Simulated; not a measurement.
```xyz
16
Lattice="7.0850 1.2089 -0.0039 1.2207 7.0830 0.0036 0.0051 -0.0054 8.2978" Properties=species:S:1:pos:R:3 pbc="T T T"
Ca    1.2280    7.0766    1.0493
Se    2.0838    2.0666    1.0457
Ca    1.2306    7.0740    5.1982
Se    2.0863    2.0639    5.1947
Ca    0.6215    3.5311    7.2710
Se    2.6954    5.6068    3.1219
Ca    0.6190    3.5338    3.1221
Se    2.6980    5.6041    7.2708
Ca    4.7744    7.6771    7.2707
Se    5.6275    2.6697    3.1182
Ca    4.7719    7.6798    3.1219
Se    5.6302    2.6671    7.2671
Ca    4.1603    4.1396    1.0456
Se    6.2366    6.2126    1.0455
Ca    4.1628    4.1369    5.1945
Se    6.2392    6.2099    5.1945
```

Space group Fm-3m (the run itself found P1); a cell that goes back to a database of computed crystals (as listed there, or changed since), not necessarily the ambient phase; started from the CsCl-221 prototype, which need not be the ambient phase; changed on purpose from its base cell (shaken).

The calculation used an electronic-structure code, DFT, PBEsol, plane waves, PAW.

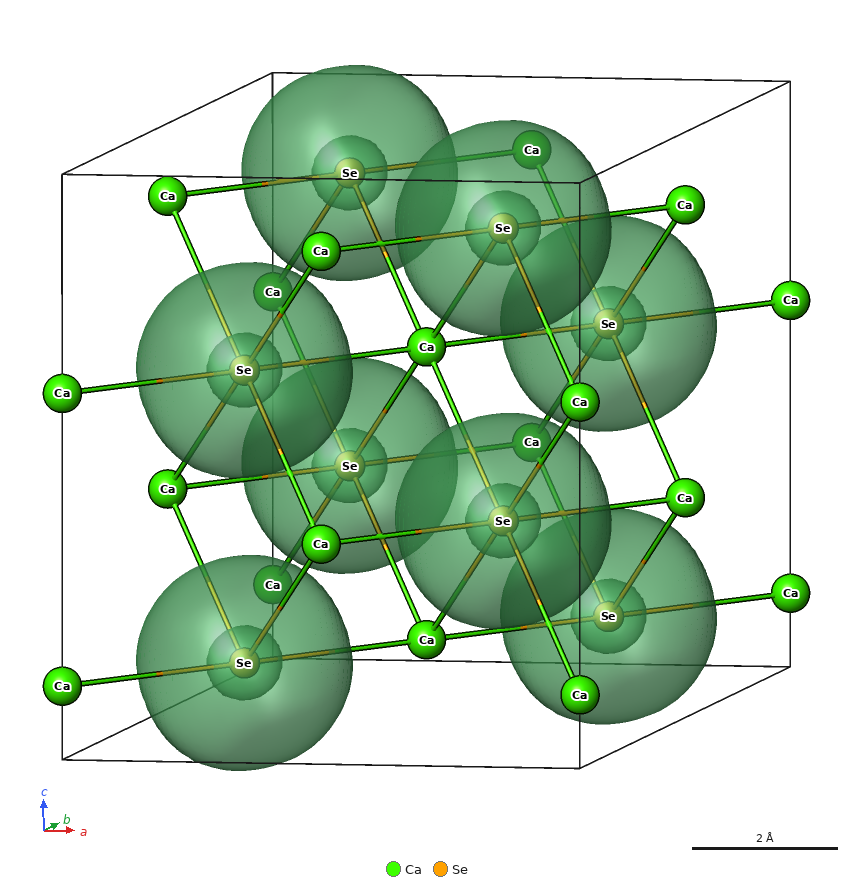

CaSe. Isosurface of the ELF at 0.6 (green), seen slightly off an axis. Only the valence region is drawn (cores and ρ < 0.01 e/Å³ removed). Sticks mark near contacts.

In a PAW calculation such maps are meaningful between the atoms, not at the nuclei.

**Identify the bonds, lone pairs and shells in this picture.**

The ELF exceeds this value in eight regions wrapped around Se (the valence shell of each), counted in one cell of 16 atoms. Any copies at cell faces, edges or corners count once.

Values along some short contacts:
Ca–Se (2.93 Å): the ELF is about 0.35 at the midpoint (a closed-shell, largely ionic contact).

**Metal or insulator at this level of theory?**

It is gapped, with a Kohn–Sham gap of 1.9 eV at the computed k-points (the band edges may lie off the mesh, which would make the gap smaller).

Run time: the PBEsol relaxation behind this (16 atoms in its input) took 1.8 min on one NVIDIA H100 GPU, with 2 threads of AMD EPYC 7R13 (Zen 3). The host was shared, and the program was a development build.
